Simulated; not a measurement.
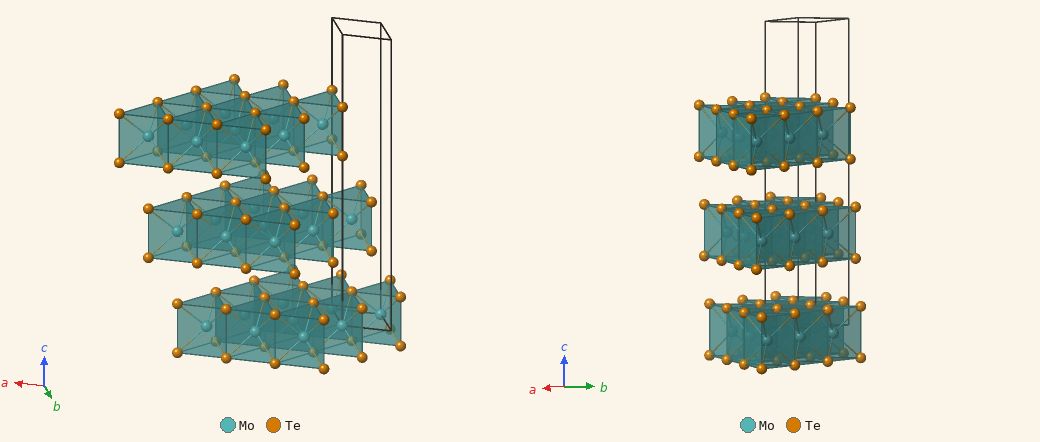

Polyhedra are drawn about Mo (bonds: Mo–Te below 3.1 Å); other atoms are plain spheres. Two views of the same piece.

Te₂Mo (space group R3m, No. 160): the input geometry of an electronic-structure calculation (not necessarily at equilibrium); the starting structure was generated, so it need not be a known form of this composition.

Sharing among the drawn polyhedra:

```
site            polyhedron  corner-sharing neighbours  edge-sharing  face-sharing  bond (Å)
  Mo  MoTe6 trigonal prism                          0             6             0      2.72
```

They form layers of edge-sharing trigonal prisms parallel to (001).

Run time: the PBEsol single point behind this (3 atoms in its input) needed 4.4 s on 4 threads (processor not recorded). The program was a development build.
